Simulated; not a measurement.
**CuNi3: density, localisation and related maps**

```
Cu Ni
1.0
     2.49638    0.00000    0.00000
    -1.24819    2.16193    0.00000
     0.00000    0.00000    8.26363
Cu Ni
1 3
Direct
  0.33333 0.66667 0.00000
  0.33333 0.66667 0.50000
  0.66667 0.33333 0.25450
  0.66667 0.33333 0.74550
```

Space group P-6m2; a structure generated by program, which may or may not match a known phase; spin-polarised.

Theory: DFT PBE, scalar-relativistic, plane waves, PAW.

The density is the valence pseudo-density of a PAW calculation; it isn't the true density close to the nuclei.

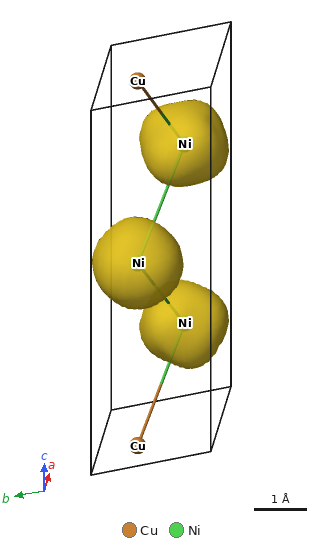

Figure 1. Isosurfaces of the spin density (up minus down) at +0.02 (yellow) and −0.02 e/Å³ (cyan), seen at an oblique angle. Sticks mark near contacts.

Which atoms carry the moments, and with what signs?

The spin density sits on Ni: +0.7 μB and +0.5 μB (×2) in one cell of 4 atoms: parallel moments (a ferromagnetic arrangement) in this solution. The cell of the calculation (4 atoms) carries 1.6 μB of net spin moment. Only one sign reaches the isovalue.

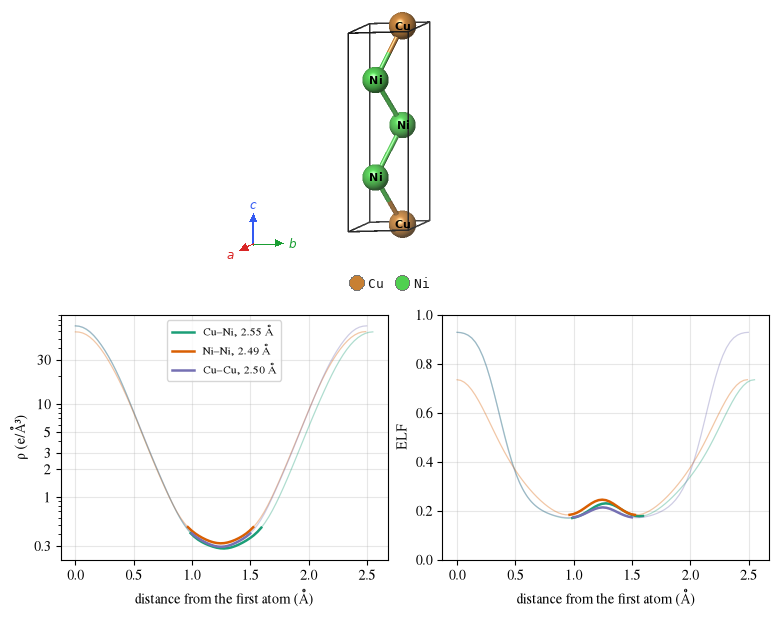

Figure 2. Valence electron density and ELF along straight lines between neighbouring atoms. Thin, pale parts lie inside the atomic spheres. The structure is drawn too.

What can be read from the curves?

Cu–Ni (2.55 Å): the density is about 0.28 e/Å³ at the midpoint; the ELF is about 0.25 at the midpoint; no localised pair shows between them.
Ni–Ni (2.49 Å): ρ at the midpoint is about 0.32 e/Å³; the ELF is about 0.25 at the midpoint; no localised pair shows between them.
Cu–Cu (2.50 Å): the density is about 0.29 e/Å³ at the midpoint; the ELF is about 0.20 at the midpoint: no localised pair shows between them.

Metal or insulator at this level of theory?

It has no gap at the Fermi level in this calculation.

A run of the PBE cell relaxation behind this (4 atoms in its input) took 12 min of wall time on one thread of Arm Neoverse V2, with a peak memory of 0.94 GiB. The command was `dft run input.yaml --threads 1 --pin off --max-ram 2560MiB --backend cpu --events-out ev --progress --plain --runs-dir out`. The host was shared, and the program was a development build.
